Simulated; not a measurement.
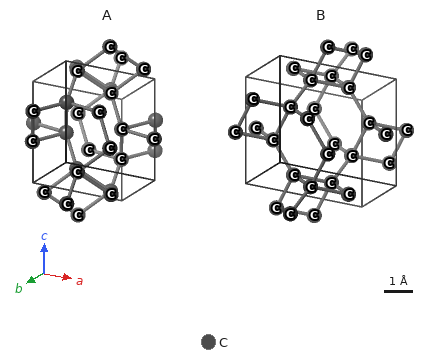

Two geometries of crystalline C (a generated structure, set up in Pnma) (coarse preliminary run), drawn at one scale. One is the start of a relaxation, the other its converged end. Style: ball-and-stick. Shown: the cell of the calculation, from a free direction.

Theory: DFT PBE, scalar-relativistic, plane waves, PAW. (plane-wave cutoff 420 eV; k-point mesh 4 × 8 × 4; occupations gaussian; smearing width 0.1 eV; no spin polarisation; cell and atoms relaxed; force threshold 0.04 eV/Å; at most 70 steps)

Which one is relaxed?

Structure B is the relaxed one. Over 11 accepted moves (13 points after the start) the energy falls by 15.026 eV per cell of the calculation. Largest force component: 7.8 eV/Å at the start, 0.013 eV/Å at the end. Pressure: 129.95 GPa at the start and −0.05 GPa at the end. The SCF was repeated twice at an unchanged geometry on a basis and grid sized afresh for the cell, which shifted the energy by 0.480 eV per cell of the calculation at most. The largest moves relative to the cell, 0.71 Å, are those of C atoms. The volume changes by +42.6 %, with a 3.773 → 4.934 Å (+30.8 %), b 2.459 → 2.548 Å (+3.6 %), c 3.999 → 4.208 Å (+5.2 %). Among the contacts that change: C–C 2.066 → 3.667 Å, C–C 2.019 → 2.756 Å, C–C 1.928 → 2.231 Å, C–C 1.414 → 1.498 Å. Among the angles between lasting bonds that change: C–C–C 85.3° → 124.9°, C–C–C 76.5° → 90.0°, C–C–C 103.5° → 90.0°. The space group (tolerance 0.01 Å) goes from Pnma (No. 62) to Imma (No. 74).

Cost: the PBE cell relaxation behind this (8 atoms in its input) took 33 s of wall time on one thread of Arm Neoverse V2, with a peak memory of 0.32 GiB. Launch command: `dft run input.yaml --threads 1 --pin off --max-ram 2560MiB --backend cpu --events-out ev --progress --plain --runs-dir out`. The host was shared, so the time is rough. The program was a development build.
